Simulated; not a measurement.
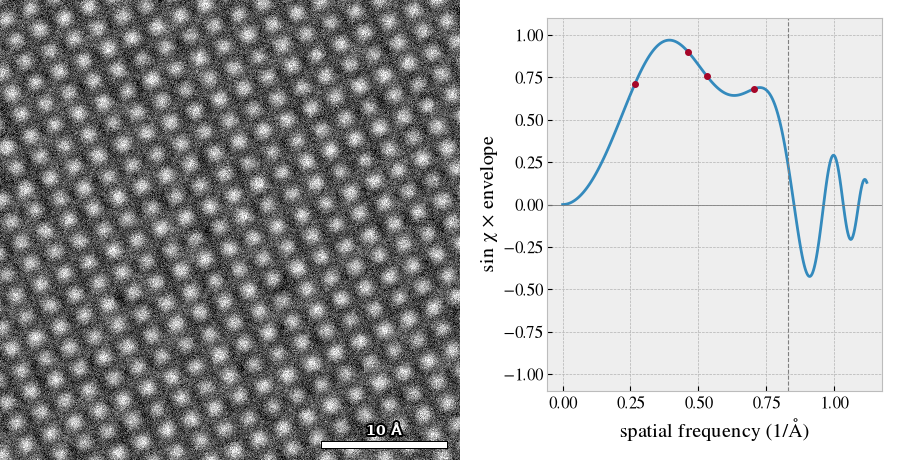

HRTEM-like image of CeSb (P6_3/mmc, No. 194) along [210]. Simulated in the weak-phase-object approximation with neutral-atom potentials: 80 kV, Cs = −15 µm, defocus +95 Å (negative is underfocus), defocus spread 12 Å, aperture 0.83 1/Å. Shot noise and the speckle of an amorphous layer were added. Model: coordinates from a relaxation with DFT PBEsol, scalar-relativistic, plane waves, PAW; the starting structure was generated, so it need not be a known form of this composition.

The plot gives the contrast transfer function, the aperture (dashed) and the crystal's spatial frequencies that carry visible contrast (dots).

> What point resolution do these settings give, and which lattice spacings pass?

About 1.2 Å (0.66 |Cs|^(1/4) λ^(3/4) with λ = 0.0418 Å). The spacings that carry visible contrast are {002} at 3.77 Å, {110} at 2.16 Å, {004} at 1.88 Å, {114} at 1.42 Å.

> Do the atom columns appear dark or bright, and why?

Bright. With negative Cs and overfocus sin χ is positive over the pass band, so the strongest columns (Ce) come out brighter than the background.

Timing: the PBEsol cell relaxation behind this (4 atoms in its input) needed 3.4 min on 4 threads (processor not recorded). The program was a development build.
